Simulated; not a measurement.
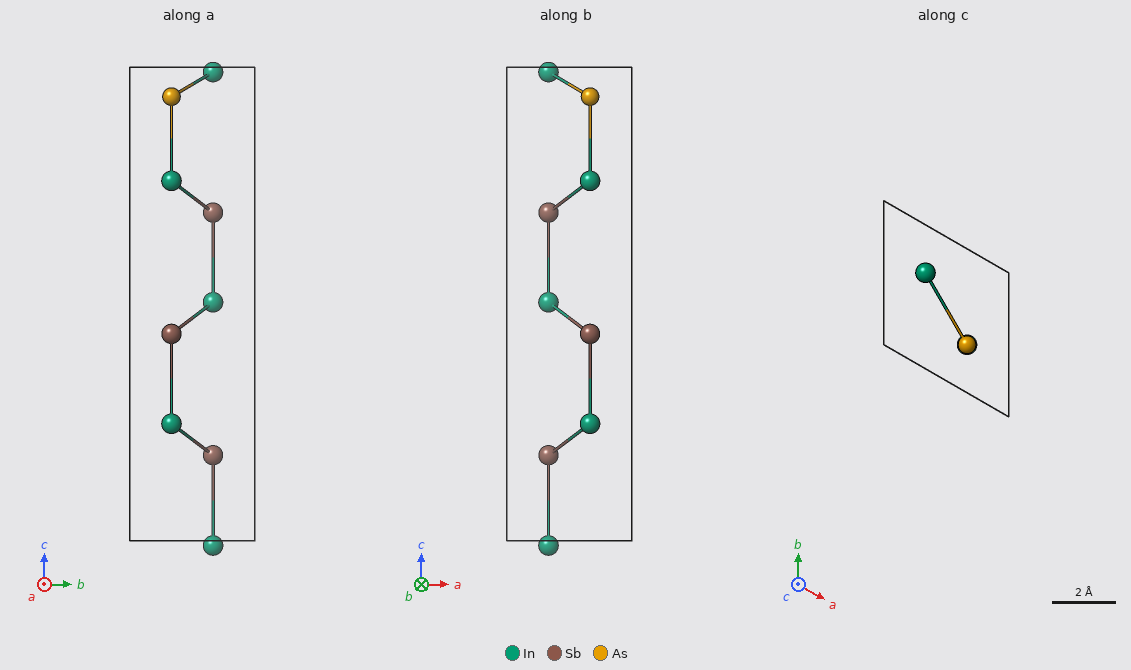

The crystal in a ball-and-stick representation, seen along the a axis, along the b axis and along the c axis. The parallelepiped is the conventional unit cell.

Lattice parameters: a = 4.604 Å, b = 4.604 Å, c = 15.144 Å, α = 90.00°, β = 90.00°, γ = 120.00°.

From the views, write a table of Wyckoff sites, with free fractional coordinates to two decimals.

Space group P3m1 (No. 156).
```json
{"atom": "In", "site": "1c", "x": "0.6667", "y": "0.3333", "z": "0.25"}
{"atom": "In", "site": "1c", "x": "0.6667", "y": "0.3333", "z": "0.76"}
{"atom": "In", "site": "1b", "x": "0.3333", "y": "0.6667", "z": "0.99"}
{"atom": "In", "site": "1b", "x": "0.3333", "y": "0.6667", "z": "0.50"}
{"atom": "Sb", "site": "1c", "x": "0.6667", "y": "0.3333", "z": "0.44"}
{"atom": "Sb", "site": "1b", "x": "0.3333", "y": "0.6667", "z": "0.18"}
{"atom": "Sb", "site": "1b", "x": "0.3333", "y": "0.6667", "z": "0.69"}
{"atom": "As", "site": "1c", "x": "0.6667", "y": "0.3333", "z": "0.94"}
```

The initial geometry was a structure type filled with these elements by a generator (whether the compound takes this form wasn't checked). This is the structure after a relaxation with the program, DFT PBE, scalar-relativistic, plane waves, PAW.

Run time: the PBE cell relaxation behind this (8 atoms in its input) took 18 min on one thread of Intel Xeon at 2.5 GHz (Skylake/Cascade Lake), with a peak memory of 1.2 GiB. The command was `dft run input.yaml --threads 1 --pin off --max-ram 2560MiB --backend cpu --events-out ev --progress --plain --runs-dir out`. The host was shared, and the program was a development build.
